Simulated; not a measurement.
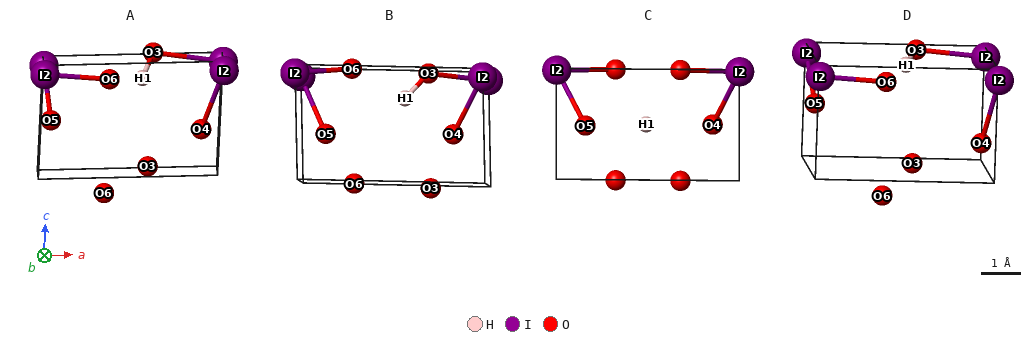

4 geometries from one relaxation of a crystal of HIO4 (built on the AlSbO4-65 type type), in shuffled order. Style: ball-and-stick. Shown: the cell of the calculation, along the b axis.

Case: shaken.

These are results of DFT, PBEsol, plane waves, PAW, not measurements. Settings: plane-wave cutoff 420 eV; k-point mesh 4 × 4 × 6; occupations fermi dirac; smearing width 0.05 eV; no spin polarisation; cell and atoms relaxed; force threshold 0.01 eV/Å; at most 120 steps.

Order the frames from highest to lowest energy.

Answer. C, B, A, D. They are steps 0, 6, 16, 53, at +2.505 eV per cell of the calculation, +0.492 eV per cell of the calculation, +0.185 eV per cell of the calculation relative to the last. The largest move relative to the cell is that of H1, 1.30 Å roughly along +c. By element the largest moves are H 1.30 Å, O 0.91 Å, I 0.25 Å. The volume changes by +2.0 %, with a 5.189 → 5.299 Å (+2.1 %), b 5.241 → 5.639 Å (+7.6 %), c 2.899 → 2.994 Å (+3.3 %), α 89.8° → 77.1°, β 90.6° → 92.5°, γ 112.8° → 121.4°. Among the contacts that change: H1–O3 1.765 → 1.053 Å, I2–O4 1.878 → 2.003 Å, I2–I2 2.899 → 2.994 Å, I2–O6 1.843 → 1.790 Å. New near contacts form: H1–O3 (1.77 → 1.05 Å). Among the angles between lasting bonds that change: I2–O5–I2 93.7° → 97.6°. The space group stays P1 (No. 1). After 44 accepted moves (53 points after the start) the energy has fallen by 2.505 eV per cell of the calculation. The largest force component goes from 1.9 to 0.0031 eV/Å. The pressure goes from 0.13 to 0.01 GPa. The line search rejected the trial steps at points 18, 21, 44 of the run, counted from 0. At 6 points the geometry stayed and the basis and grid were re-selected for the new cell (energy shift of 39.7 meV per cell of the calculation at most each time).

Timing: the PBEsol relaxation behind this (6 atoms in its input) needed 2.4 min of wall time on 2 threads of Intel Xeon 6975P-C (Granite Rapids), with a peak memory of 0.51 GiB. The command was `dft run input.yaml --threads 2 --pin off --max-ram 2211MiB --backend cpu --events-out ev --progress --plain --runs-dir out`. The host was shared, so the time is rough. The program was a development build.
